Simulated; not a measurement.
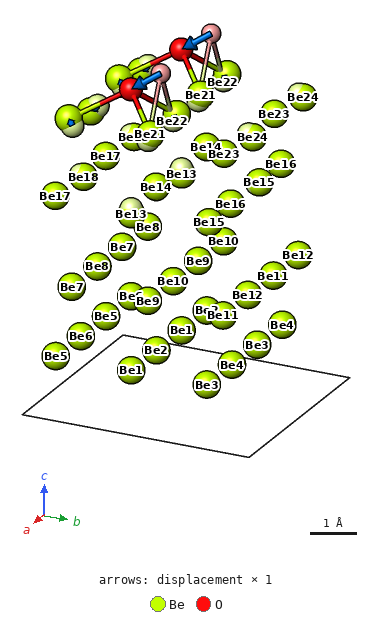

This is a constrained relaxation of a slab of composition Be$_{24}$O. The starting structure is drawn faded, the final one solid; blue arrows show the displacements, at their true length.

A ball-and-stick model of the 2 × 1 repeat of the cell, outlined in the plane, without the vacuum (origin shifted), seen slightly off an axis.

It is O on Be(0001), set down by a guess. The run was meant to prepare an end point of a later path (adatom hop) calculation, from a guessed geometry. 6 atoms are held fixed.

Level of theory: DFT PBE-D3(BJ), scalar-relativistic, plane waves, PAW. (plane-wave cutoff 420 eV; k-point mesh 4 × 3 × 1; occupations gaussian; smearing width 0.1 eV; no spin polarisation; atoms relaxed in a fixed cell; force threshold 0.03 eV/Å; at most 60 steps)

Question: Which element moves most?

Answer: Oxygen: up to 0.76 Å, against 0.21 Å for beryllium.

Question: What did the optimiser do to the structure, and how much energy did it gain?

Answer: Over 9 geometry steps the energy falls by 1.493 eV per cell of the calculation. Largest force component left free by the constraints: 3.3 eV/Å at the start, 0.0053 eV/Å at the end. The O atom moves most: 0.76 Å at 60° to the normal (−c side). Largest moves by element: O 0.76 Å, Be 0.21 Å. The lattice vectors keep their values. Near-neighbour distances that change, for instance: Be–O 2.338 → 1.569 Å, Be–O 1.729 → 1.558 Å, Be–O 1.662 → 1.561 Å. New near contacts form: Be–O (2.34 → 1.57 Å). Among the angles between lasting bonds that change: Be–O–Be 84.9° → 95.8°.

Limits of the set-up: the periodic images lie only 4.6 Å apart, so the values are limited by the cell's size.

A run of the PBE-D3(BJ) relaxation behind this (25 atoms in its input) took 2.5 min of wall time on one thread of Arm Neoverse V1. Launch command: `dft run input.yaml --threads 1 --pin off --max-ram 3072MiB --backend cpu --events-out ev --progress --plain --runs-dir out`. The host was shared with other jobs. The program was a development build.
